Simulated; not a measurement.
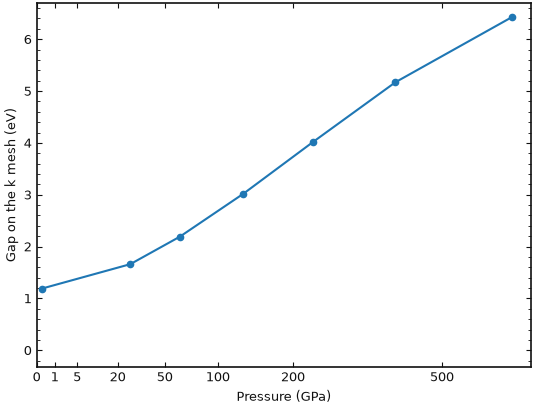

Smallest gap on the k mesh (the pressure axis goes as the square root).

System: rocksalt BN, space group Fm-3m (No. 225), 2 atoms in the primitive cell; at the first point, cubic a = 3.503 Å, relaxed at zero pressure beforehand. The cell is squeezed uniformly and kept in this structure, whether or not it stays the stable one. Computed with an electronic-structure code: PBE, all-electron LAPW, no spin polarisation, no spin-orbit coupling, 15×15×15 k mesh, Fermi-Dirac smearing of 0.08 eV.

### How does the gap change along the series?

The gap grows from 1.19 eV at 0.1 GPa to 6.43 eV at 689 GPa.

| pressure | gap (eV) | V/V0 |
| --- | --- | --- |
| 0.1 GPa | 1.19 | 1.00 |
| 27 GPa | 1.66 | 0.94 |
| 62 GPa | 2.19 | 0.88 |
| 130 GPa | 3.02 | 0.80 |
| 233 GPa | 4.02 | 0.72 |
| 392 GPa | 5.17 | 0.64 |
| 689 GPa | 6.43 | 0.55 |

LDA, GGA and most meta-GGA functionals understate gaps. The usual form of BN is layered hexagonal. A mesh with an odd division misses points of the zone boundary, where band edges can lie.

Cost: 7 timed runs behind this (inputs of 2 atoms) needed 5.2 to 9.3 s of wall time each (median 5.9 s), on one thread of Intel Xeon Platinum 8488C (Sapphire Rapids). The hosts were shared with other jobs. The program was a development build.
